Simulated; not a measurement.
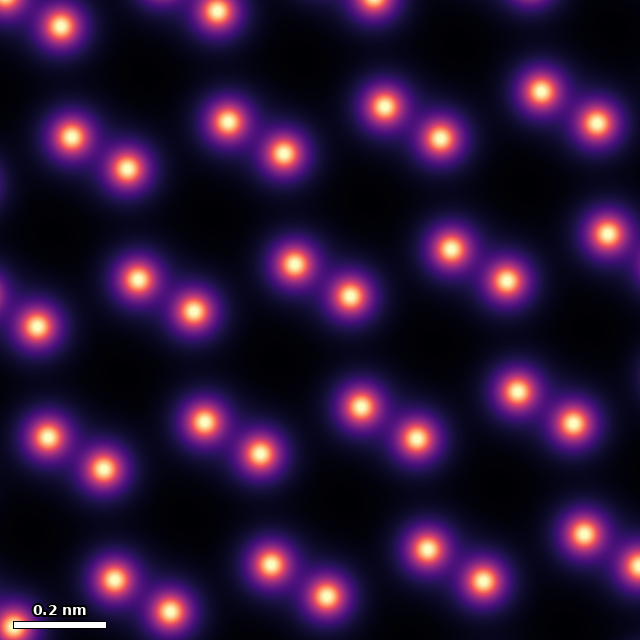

Map of the projected electrostatic potential of Pd (Fd-3m, No. 227) along [110]. Computed as the sum of neutral-atom potentials (tabulated electron scattering factors, B = 0.8 Å²) projected along the beam and smoothed by 0.25 Å; brighter is more positive. The display is stretched by a gamma of 0.7; percentages refer to the linear signal. Structure used: the end point of a relaxation with DFT, LDA (PW92), plane waves (420 eV) with PAW, scalar-relativistic; the starting structure was generated, so it need not be a known form of this composition.

> Interpret the image.

The columns repeat on a centred rectangular net of 3.97 × 5.62 Å (plane group c2mm). All columns are alike (Pd). The shortest distance between visible columns is 1.40 Å in projection. Along the beam the structure repeats every 3.97 Å (by the cell; the image doesn't show it).

> What mean inner potential do neutral atoms give for this crystal?

About 16 V (the sum of the forward scattering factors over the cell volume; bonding usually lowers the true value).

Timing: the run behind this (2 atoms in its input) took 4 s of wall time on 2 threads (processor not recorded). The program was a development build.
